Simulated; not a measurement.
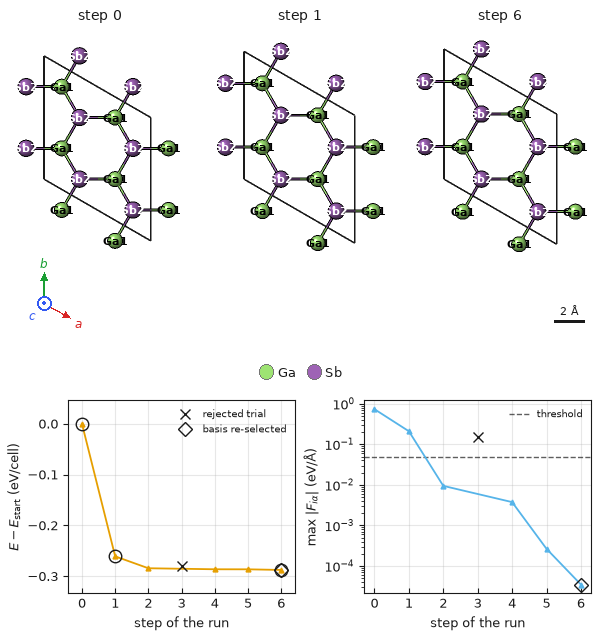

Frames of a relaxation of a slab of composition GaSb (coarse preliminary run), marked on the history of the run. A ball-and-stick model of the 2 × 2 repeat of the cell, outlined in the plane, without the vacuum, seen along the c axis.

The calculation used DFT PBE, scalar-relativistic, plane waves, PAW. Settings: plane-wave cutoff 420 eV; k-point mesh 6 × 6 × 1; occupations gaussian; smearing width 0.1 eV; no spin polarisation; cell and atoms relaxed; force threshold 0.05 eV/Å; at most 80 steps.

> What happens along the run?

The largest moves relative to the cell and the layer's centre, 0.078 Å, are those of Ga1 and Sb2. Ga1 goes along the normal (−c). Largest moves by element: Ga 0.078 Å, Sb 0.078 Å. In the plane the drawn cell goes a 8.291 → 8.751 Å (+5.6 %), b 8.291 → 8.751 Å (+5.6 %). Some distances before and after: Ga1–Sb2 2.453 → 2.621 Å. Among the angles between lasting bonds that change: Sb2–Ga1–Sb2 115.3° → 113.2°, Ga1–Sb2–Ga1 115.3° → 113.2°. The energy falls by 0.288 eV per cell of the calculation in 4 accepted moves (6 points after the start). The largest force component goes from 0.73 to under 0.0001 eV/Å. The line search rejected the trial step at point 3 of the run, counted from 0. The SCF was repeated once at an unchanged geometry on a basis and grid sized afresh for the cell, which shifted the energy by 1.2 meV per cell of the calculation at most. The program noted that it reset the height of the cell. The run took 11 s on 4 threads of Arm Neoverse V2, on a shared host, peak memory 0.64 GiB. Energy changes below include the shifts from bases selected anew. From step 0 to 1: Ga and Sb atoms move most (0.06 Å), energy −0.261 eV per cell of the calculation. From step 1 to 6: Ga and Sb atoms move most (0.02 Å), energy −26.8 meV per cell of the calculation.

| step | E − E(0), meV/atom | largest force component, eV/Å | note |
| --- | --- | --- | --- |
| 0 | 0.00 | 0.7327 |  |
| 1 | -130.39 | 0.2097 |  |
| 2 | -142.11 | 0.0095 |  |
| 3 | -140.35 | 0.1536 | rejected |
| 4 | -143.12 | 0.0038 |  |
| 5 | -143.16 | 0.0003 |  |
| 6 | -143.78 | 0.0000 | same geometry, new basis |
